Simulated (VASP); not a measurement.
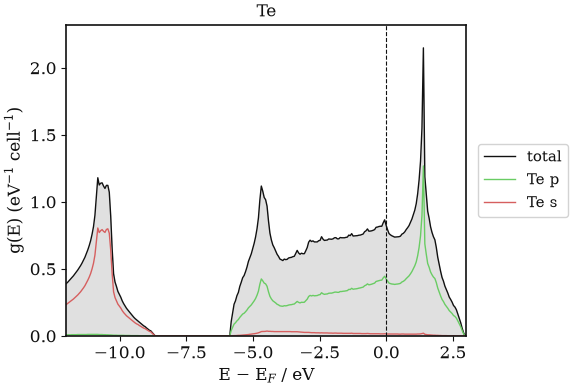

Density of states. Energies are counted from the Fermi level. The partial curves are projected inside the PAW spheres; the rest of the total lies in parts that aren't drawn and between the spheres.

Structure: bcc Te, space group Im-3m (No. 229), 1 atom in the primitive cell; cubic a = 3.852 Å.

VASP; PBE, VASP PAW PBE potentials, release 64 (Te), no spin polarisation, no spin-orbit coupling, 14×14×14 k mesh in the self-consistent step, 520 eV cutoff, Fermi-Dirac smearing of 0.05 eV.

**What is the density of states at the Fermi level?**

It is a metal. The density of states at the Fermi level is about 0.8 per eV and cell (mean within 0.25 eV).

**Which states dominate at the Fermi level?**

By projected weight, the states within 0.3 eV of the Fermi level are Te p almost alone (inside the spheres).

**Where is the tallest peak in the window, and which states make it?**

The tallest peak in the window is at 1.4 eV; by projected weight it is Te p almost alone (inside the spheres).

The density of states was taken on a 21×21×21 mesh with the tetrahedron method. Spin-orbit coupling is left out, which matters for Te. This isn't the form of Te at room conditions, which is trigonal, of chains.

Time and hardware: the VASP run behind this needed 42 s of wall time on one MPI rank of Intel Xeon Platinum 8559C (Emerald Rapids). Command: `mpirun -np 1 vasp_std > vasp.out`. The host was shared with other jobs, which can slow a run.
